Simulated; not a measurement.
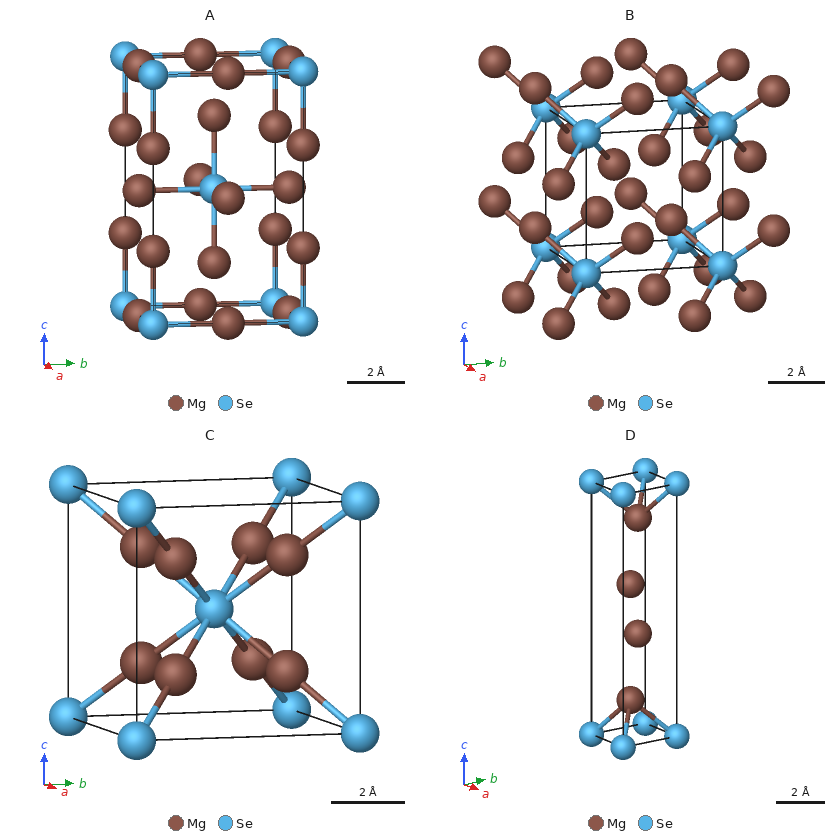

Four structures of Mg4Se, each relaxed to rest (conventional cells in solid outline, small ones repeated, each panel with its own scale). Method: DFT PBE, scalar-relativistic, plane waves, PAW, without spin polarisation.

**Give the type and space group of each panel.**

A: 10 atoms a cell on a body-centred tetragonal lattice, I4/mmm; B: 5 atoms a cell on a primitive cubic lattice, P-43m; C: 10 atoms a cell on a body-centred cubic lattice, Im-3m; D: 5 atoms a cell on a primitive hexagonal lattice, P-3m1.

**Rank them by energy, lowest first.**

D, then B (+127 meV/atom), A (+197 meV/atom) and C (+294 meV/atom), energies at zero smearing.

**Collect the results in a table.**

| panel | structure | E − E(lowest) (meV/atom) | volume (Å³/atom) | gap (eV) |
| --- | --- | --- | --- | --- |
| D | P-3m1 | 0 | 24.3 | metal |
| B | P-43m | 127 | 26.7 | metal |
| A | I4/mmm | 197 | 25.6 | metal |
| C | Im-3m | 294 | 26.4 | metal |

Some of these may be structure types tried for this composition rather than known phases, and the most stable form need not be among them. Gaps are taken on the k-mesh, the band path or extra points of each run.

Wall-clock times with 5 atoms in the input: PBE cell relaxation (3 runs), 23 to 80 s each; PBE single point, 1.8 min. They ran on one thread of Arm Neoverse V2. Launch command: `dft run input.yaml --threads 1 --pin off --max-ram 2560MiB --backend cpu --events-out ev --progress --plain --runs-dir out`. Each time covers all that its run computed. The hosts were shared, and the program was a development build.
